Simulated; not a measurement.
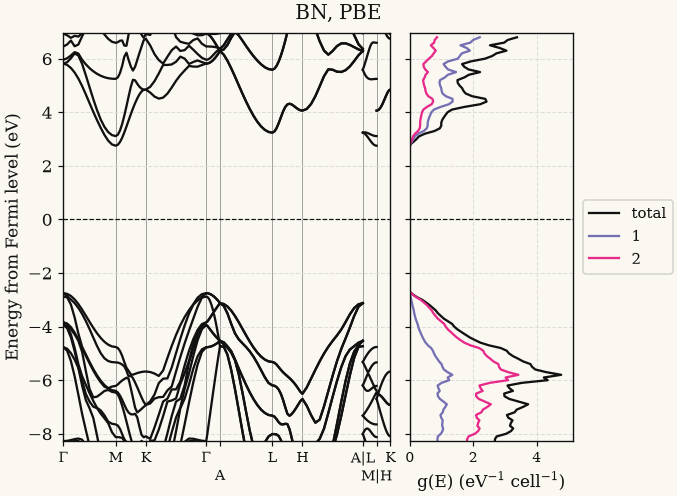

Band structure and density of states. Energies are counted from the Fermi level. The partial curves are projected on Löwdin-orthogonalised atomic shells.

Structure: BN, space group P6_3mc (No. 186), 8 atoms in the cell; a = 2.56 Å, b = 2.56 Å, c = 8.41 Å, α = 90.00°, β = 90.00°, γ = 120.00°.

Computed with an electronic-structure code: DFT PBE, scalar-relativistic, plane waves, PAW, no spin polarisation, 12×12×4 k mesh, 420 eV cutoff.

The numbered curves are projections. Which is which? The candidates: B, N.

Answer. 1 is B; 2 is N.

What does the band structure say about the gap?

Answer. The bands leave a gap. The gap along this path is 5.50 eV and indirect, from the valence-band top at Γ to the conduction-band bottom at M; the smallest direct gap is 7.51 eV, at M.

The structure is an invented one, so it need not be a known or stable phase.

Cost: the PBE single point behind this (8 atoms in its input) took 1.9 min on one thread of Arm Neoverse V1, with a peak memory of 0.38 GiB. The host was shared, so the time is rough. The program was a development build.
